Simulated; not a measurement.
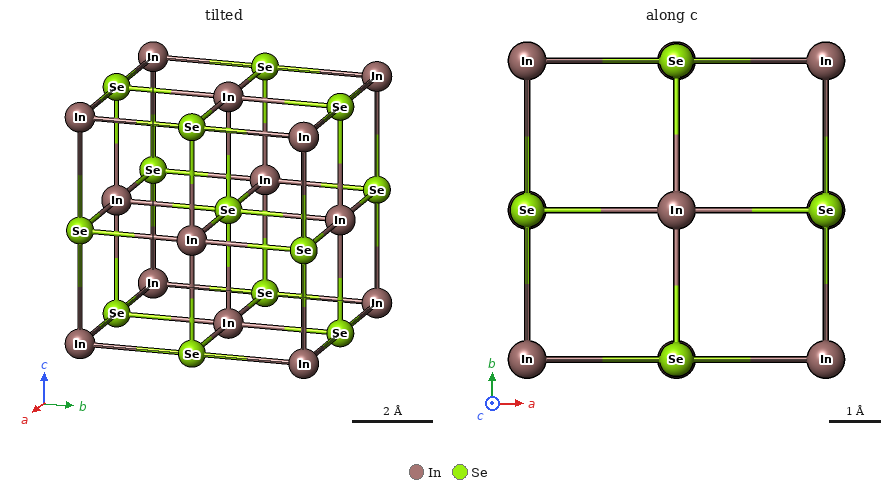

The structure above is drawn in ball-and-stick style and viewed slightly off an axis and along the c axis. The conventional unit cell is outlined; an atom on or near a face, edge or corner is repeated at each equivalent position. Cell: a = 5.93 Å, b = 5.93 Å, c = 5.93 Å, α = 90.00°, β = 90.00°, γ = 90.00°.

Provenance: a structure type filled with these elements by a generator (whether the compound takes this form wasn't checked). Earlier steps of the study, as a rule a relaxation of our own, may have changed the cell and positions, so they can lie some per cent off the listed ones. The program was used for an electronic-structure calculation on it.

> What is this?

The structure is one of InSe. Space group: Fm-3m (No. 225). Lattice: face-centred cubic. Among the common structure types it is rock salt (NaCl type). Atoms per cell: 8 (4 In, 4 Se). Each In atom has six Se in an octahedral arrangement at about 3.0 Å around it. About every Se there are six In in an octahedral arrangement at about 3.0 Å. The bonds build a three-dimensional framework.

The numbers come from an electronic-structure code, DFT PBE, scalar-relativistic, plane waves, PAW, using plane-wave cutoff 420 eV, k-points about 0.11 Å⁻¹ apart, Gaussian smearing of 0.1 eV, no spin polarisation.

> How large a gap does the method give, if there is one?

No gap: in this calculation bands cross the Fermi level.

> What are the atomic charges by Bader's partition?

In +0.81 e; Se -0.81 e.

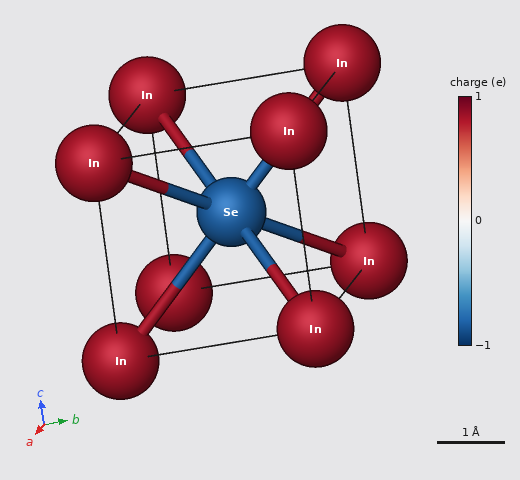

The atoms coloured by those charges. The run's cell of 2 atoms is drawn, so axes and origin can differ from the first picture.

> Has the structure come to rest?

Yes. All forces vanish to within 0.01 eV/Å. The pressure is 0.0 GPa, close to zero.

Timing: a run of the PBE single point behind this (2 atoms in its input) took 40 s (wall time) on one thread of Intel Xeon Platinum 8375C (Ice Lake), with a peak memory of 0.48 GiB. Command: `dft run input.yaml --threads 1 --pin off --max-ram 2560MiB --backend cpu --events-out ev --progress --plain --runs-dir out`. The host was shared with other jobs. The program was a development build.
